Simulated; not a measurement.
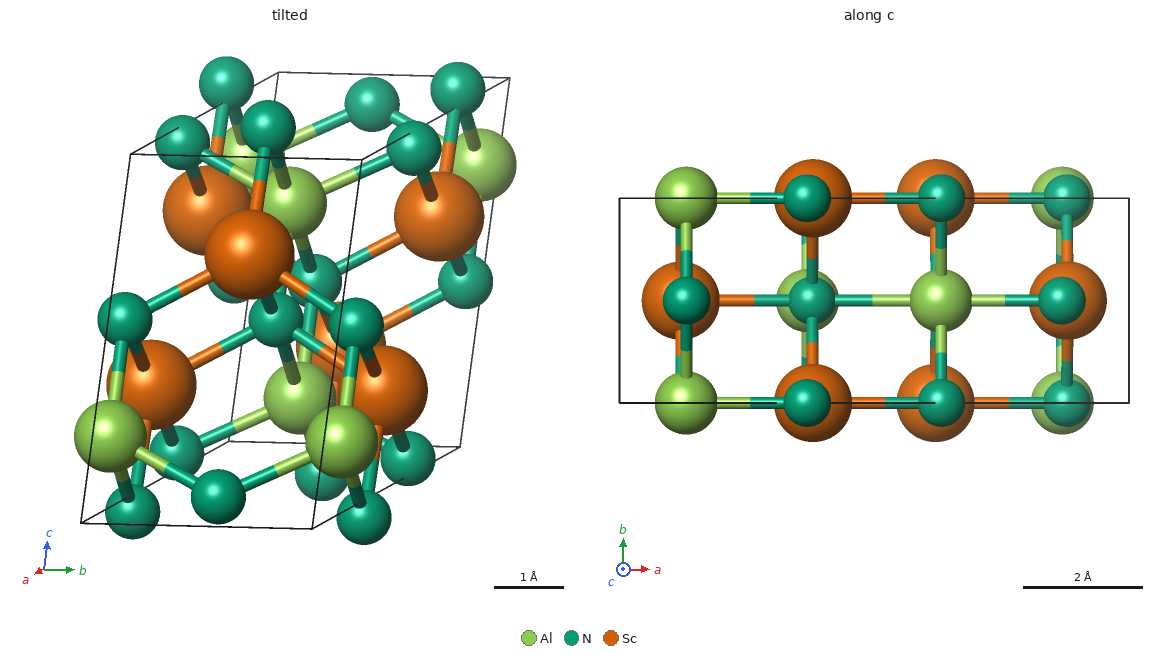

We look at a ball-and-stick model of the crystal slightly off an axis and along the c axis. One conventional unit cell is framed, with atoms on its boundary repeated.

ScAlN$_{2}$, space group C2/m (No. 12), a = 10.560 Å, b = 3.467 Å, c = 6.172 Å, α = 90.00°, β = 125.21°, γ = 90.00°. The model was built from a structure type filled with these elements by a generator (whether the compound takes this form wasn't checked). Earlier steps of the study, as a rule a relaxation of our own, may have changed the cell and positions, so they can lie some per cent off the listed ones. It went into a calculation with the program.

This one geometry was computed with an electronic-structure code (DFT, plane waves, PAW) at four levels of theory: PBE0, HSE06, PBE and r2SCAN. It was relaxed beforehand with r2SCAN.

Question: Which level gives the highest pressure at this volume, and what does that say about its equilibrium volume?

Answer: Highest: PBE (3.1 GPa), which points to the largest equilibrium volume. Lowest, with the smallest volume: PBE0 (-1.0 GPa) and HSE06 (-0.9 GPa). Levels within 0.5 GPa of each other can't be told apart.

Question: How does the band gap change with the level of theory?

Answer: PBE: a gap of 1.48 eV, indirect; r2SCAN: a gap of 1.88 eV, indirect; HSE06: a gap of 2.66 eV, indirect; PBE0: a gap of 3.38 eV, indirect.

Question: Collect the results in a table.

Answer:
| level | cutoff (eV) | k-mesh of the run's cell | gap (eV) | pressure (GPa) |
| --- | --- | --- | --- | --- |
| PBE0 | 420 | 4×4×4 | 3.38 | -1.0 |
| HSE06 | 420 | 4×4×4 | 2.66 | -0.9 |
| PBE | 420 | 8×8×6 | 1.48 | 3.1 |
| r2SCAN | 500 | 8×8×6 | 1.88 | 0.0 |

Gaps are taken on the k-mesh, the band path or extra points of each run.

Wall-clock times with 8 atoms in the input: PBE band structure, 16 s; r2SCAN single point, 28 s; PBE0 single point, 4 min; HSE06 single point, 5.1 min. They ran on 4 threads of Intel Xeon at 2.5 GHz (Skylake/Cascade Lake). Launch command: `dft run input.yaml --threads 4 --pin off --max-ram 6451MiB --backend cpu --events-out ev --progress --plain --runs-dir out`. Each time covers all that its run computed. The hosts were shared, so the times are rough. The program was a development build.
